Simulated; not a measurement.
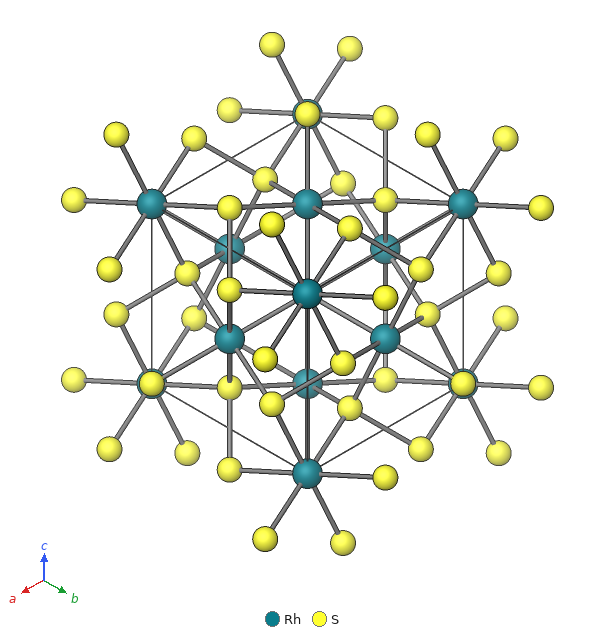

The structure above is drawn in ball-and-stick style and viewed along [111]. One conventional unit cell is framed, with atoms on its boundary repeated. Some neighbours outside the box are added.

Cell dimensions are a = 5.57 Å, b = 5.57 Å, c = 5.57 Å, α = 90.00°, β = 90.00°, γ = 90.00°.

The composition is RhS₂.

> Which atoms are bonded to S?

Three Rh and one S in a distorted tetrahedral arrangement (about 2.3 Å to Rh, 2.2 Å to S).

> How many neighbours does Rh have, and of what kind?

Six S in an octahedral arrangement at about 2.3 Å.

> Does the bonding give isolated units, chains, sheets or a framework?

The bonds build a three-dimensional framework.

Starting structure: a structure as deposited in the Crystallography Open Database. Earlier steps of the study may have refined or changed the cell and positions. The program was used for an electronic-structure calculation on it.

At this level of theory the cell isn't at rest (compressed, at 15 GPa), so its distances can differ from those at equilibrium, the more so the softer the solid.

The run behind this (12 atoms in its input) took 60 s of wall time on one thread of Intel Xeon Platinum 8259CL (Skylake/Cascade Lake), with a peak memory of 0.98 GiB. Command: `dft run input.yaml --threads 1 --pin off --max-ram 3072MiB --backend cpu --events-out ev --progress --plain --runs-dir out`. The host was shared, and the program was a development build.
